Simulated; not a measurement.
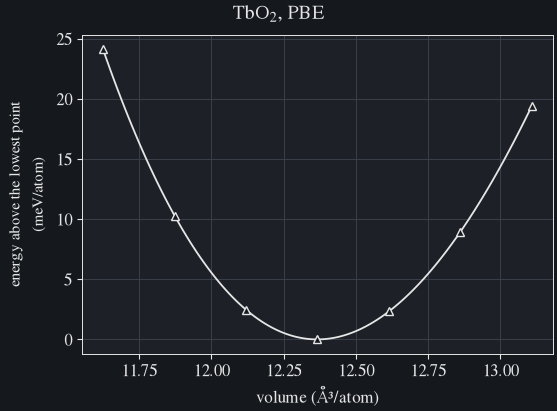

The picture above shows the energy above the lowest point against volume for TbO₂, space group Fm-3m (No. 225) (one of a set of cubic test structures, which need not be the stable phase).

Method: equation of state of a cubic crystal from periodic Kohn-Sham density functional theory without spin, third-order Birch-Murnaghan fit to the free energies; pressure corrected for the finite basis (development build). Level: PBE.

```csv
setting,value
structure type,fluorite
atoms in cell,3
space group number,225
lattice centring,face-centred primitive
k mesh,12×12×12
occupation method,Fermi–Dirac
occupation width,0.06123 eV
wave cutoff,700 eV
datasets,hard PAW
density tolerance,1e-09 eV
bands,27
density cutoff ratio,4
search for lower states,default
```

From this curve and the settings, what does the calculation give for the pressure at the same points?

The pressure falls from 11.0 GPa at volume 11.62 Å³/atom to −7.9 GPa at 13.11 Å³/atom, and changes sign near 12.37 Å³/atom.

| volume (Å³/atom) | pressure (GPa) |
| --- | --- |
| 11.62 | 11.0 |
| 11.87 | 6.9 |
| 12.12 | 3.3 |
| 12.37 | 0.0 |
| 12.61 | −3.0 |
| 12.86 | −5.6 |
| 13.11 | −7.9 |

Note: modest k-mesh, values are not fully converged in k; open f shell treated without spin.
